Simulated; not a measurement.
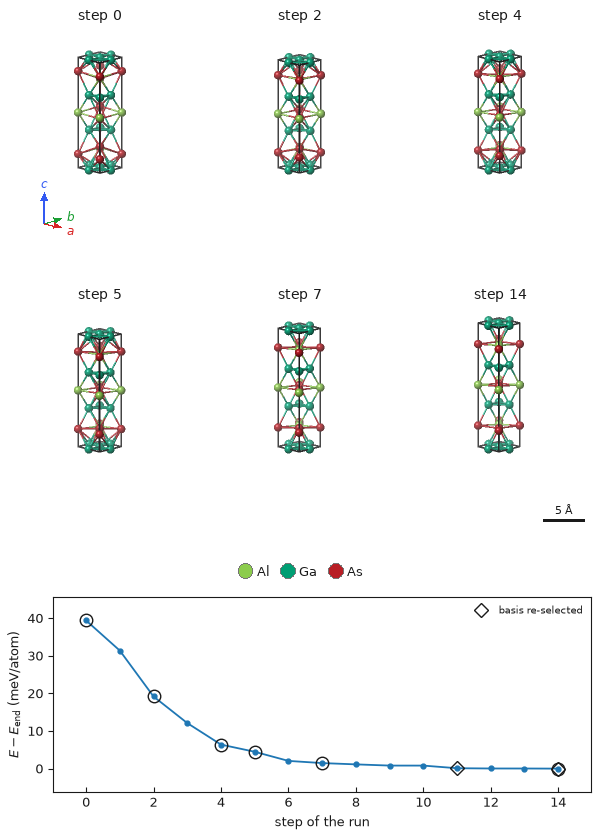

Frames of a relaxation of a crystal of AlGa$_{3}$As$_{2}$ (a generated structure, set up in R-3m), marked on the history of the run. The picture is a ball-and-stick view of the conventional cell (3 times the calculation's cell), seen from a free direction. Lengths and directions refer to the drawn axes.

Computed with an electronic-structure code, DFT PBE, scalar-relativistic, plane waves, PAW.

The input:
```yaml
crystal:
  lattice:
    - [2.72963526, 1.57595565, 4.62973745]
    - [-2.72963526, 1.57595565, 4.62973745]
    - [0.0, -3.1519113, 4.62973745]
  atoms:
    - { symbol: Al, position: [0.5, 0.5, 0.5] }
    - { symbol: Ga, position: [0.0, 0.5, 0.5] }
    - { symbol: Ga, position: [0.5, 0.0, 0.5] }
    - { symbol: Ga, position: [0.5, 0.5, 0.0] }
    - { symbol: As, position: [0.124617, 0.124617, 0.124617] }
    - { symbol: As, position: [0.875383, 0.875383, 0.875383] }
basis:
  ecutwfc: 420
kpoints:
  mp_grid: { grid: [12, 12, 12] }
hamiltonian:
  xc: pbe
scf:
  occupations: { method: gaussian, width: 0.1 }
output:
  forces: true
  stress: true
  eigenvalues: true
  write_density: true
  write_potential: true
  elf: true
  volumetric_format: npy
relax:
  adjacent_minimum: "off"
  f_tol: 0.01
  max_steps: 80
  cell: { stress_tol: 0.05 }
```

Launched with:
```bash
dft run input.yaml --threads 1 --pin off --max-ram 2560MiB --backend cpu --events-out ev --progress --plain --runs-dir out
```

### Describe the path.

After 12 accepted moves (14 points after the start) the energy has fallen by 39.4 meV per atom. The largest force component goes from 0.17 to 0.0027 eV/Å. The pressure goes from −1.88 to 0.03 GPa. The SCF was repeated twice at an unchanged geometry on a basis and grid sized afresh for the cell, which shifted the energy by 0.7 meV per atom at most. The largest moves relative to the cell, 0.71 Å, are those of As5 and As6. As6 goes along −c. Ga and Al stay in place. Cell: a = b 5.459 → 5.200 Å (−4.7 %), c 13.889 → 15.575 Å (+12.1 %). Volume +1.7 %. Near-neighbour distances that change, for instance: As5–As6 3.462 → 5.304 Å, Ga2–As5 3.232 → 3.714 Å, As5–As6 (another image) 3.361 → 3.004 Å, Ga2–As5 (another image) 3.300 → 2.950 Å. Among the angles between lasting bonds that change: Ga2–Al1–Ga3 121.7° → 128.6°, Al1–Ga2–Ga3 119.2° → 115.7°, Al1–Ga2–Ga3 60.8° → 64.3°. The space group stays R-3m (No. 166). Cost: 19 min on 1 thread of AMD EPYC 7R43 64-Core Processor (Zen 3) (shared host), peak memory 0.99 GiB. Energy changes below include the shifts from bases selected anew. From step 0 to 2: As atoms move most (0.24 Å), volume −6.6 %, energy −20.2 meV per atom. From step 2 to 4: As atoms move most (0.17 Å), volume +5.7 %, energy −12.8 meV per atom. From step 4 to 5: As atoms move most (0.02 Å), volume +0.2 %, energy −1.9 meV per atom. From step 5 to 7: As atoms move most (0.10 Å), volume +1.0 %, energy −3.0 meV per atom. From step 7 to 14: As atoms move most (0.12 Å), volume +1.9 %, energy −1.5 meV per atom.

```csv
step,"E − E(0), meV/atom","largest force component, eV/Å","pressure, GPa","volume, Å³/atom",note
0,0.00,0.1695,-1.88,19.916,
1,-8.01,0.2602,-0.03,19.217,
2,-20.21,0.1569,2.41,18.605,
3,-27.28,0.0314,2.17,18.843,
4,-33.00,0.0112,-0.22,19.662,
5,-34.91,0.0010,-0.14,19.693,
6,-37.33,0.0608,0.25,19.757,
7,-37.91,0.0035,0.07,19.889,
8,-38.26,0.0124,-0.03,20.026,
9,-38.58,0.0064,0.04,20.124,
10,-38.58,0.0018,0.02,20.154,
11,-39.28,0.0029,0.09,20.154,"same geometry, new basis"
12,-39.35,0.0026,-0.02,20.242,
13,-39.36,0.0027,0.03,20.263,
14,-39.39,0.0027,0.03,20.263,"same geometry, new basis"
```
